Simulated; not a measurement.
```yaml
crystal:
  lattice:
    - [-3.00890, -0.00033, -2.99157]
    - [3.01491, -0.00779, -2.99758]
    - [0.00072, -3.02500, 2.99052]
  atoms:
    - { symbol: In, position: [0.02015, 0.01634, 0.03314] }
    - { symbol: Se, position: [0.49560, 0.50491, 0.01894] }
```

Space group P1; built by placing these elements on a known structure type; computed pressure about −2 GPa in this cell.

All numbers below come from an electronic-structure code, DFT, PAW plane waves, PBE, spin-orbit.

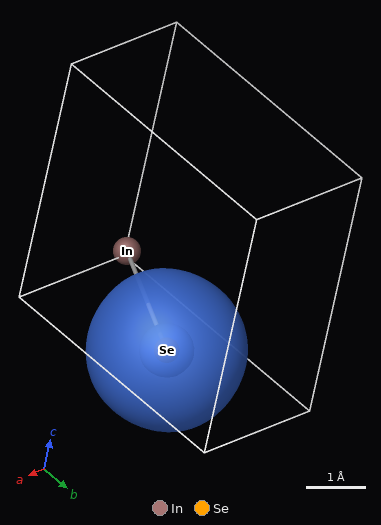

InSe. Isosurface of the ELF at 0.55 (blue), seen slightly off an axis. Only the valence region is drawn (cores and ρ < 0.01 e/Å³ removed). Sticks mark near contacts.

In a PAW calculation such maps are meaningful between the atoms, not at the nuclei.

Q: Identify the bonds, lone pairs and shells in this picture.

A: The ELF exceeds this value in one region wrapped around Se (its valence shell), counted in one cell of 2 atoms. Any copies at cell faces, edges or corners count once. Profiles from the grid: In–Se (2.93 Å): the ELF is about 0.40 at the midpoint and 0.20 at its lowest between the atoms. In–Se (2.97 Å): the ELF is about 0.40 at the midpoint and 0.20 at its lowest between the atoms.

The run behind this (2 atoms in its input) took 26 s of wall time on 2 threads of Arm Neoverse V1, with a peak memory of 0.64 GiB. Launch command: `dft run input.yaml --threads 2 --pin off --max-ram 5120MiB --backend cpu --events-out ev --progress --plain --runs-dir out`. The host was shared with other jobs. The program was a development build.
